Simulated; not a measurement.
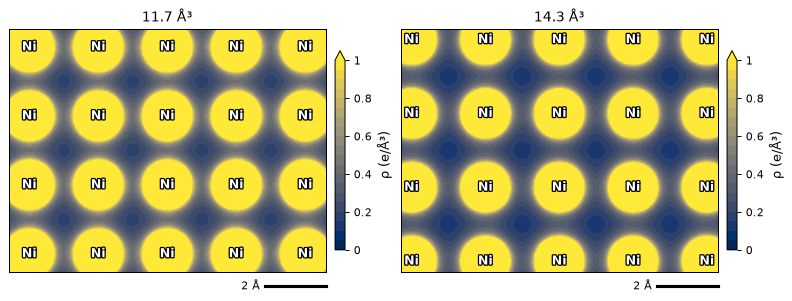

Ni. The valence electron density of cells scaled evenly to different volumes (given per atom above each panel), on the (010) plane of each (indices in the axes of the cell below), at one length scale and on one colour scale.

A generated structure, not necessarily the stable one; computed without spin polarisation.

Method: DFT, BLYP, plane waves (420 eV) with PAW, scalar-relativistic.

The largest cell:

```
CELL_PARAMETERS angstrom
2.42844 0.00000 0.00000
0.00000 2.42844 0.00000
0.00000 0.00000 2.42844
ATOMIC_POSITIONS crystal
Ni 0.00000 0.00000 0.00000
```

| volume (Å³/atom) | Ni–Ni contact in the plane (Å) | ρ at its midpoint (e/Å³) | pressure (GPa) | 
| --- | --- | --- | --- |
| 11.67 | 2.268 | 0.433 | 21.5 | 
| 12.73 | 2.335 | ? | ? | 
| 14.32 | 2.428 | 0.329 | −7.9 | 

### Estimate the missing row, and compare with the calculation.

Over the known rows ln ρ falls by 1.72 per Å of Ni–Ni distance (the line through the two), which gives 0.386 e/Å³ at 2.335 Å; the calculation gives 0.370 e/Å³. For the pressure, a straight line in volume between the neighbouring rows gives 9.7 GPa; the calculation gives 5.5, lower because pressure rises ever faster on compression.

Time and hardware: 3 timed runs behind this (BLYP equation of state) needed 0.9 to 1.1 s of wall time each, on 2 threads of Arm Neoverse V2. The hosts were shared with other jobs. The program was a development build.
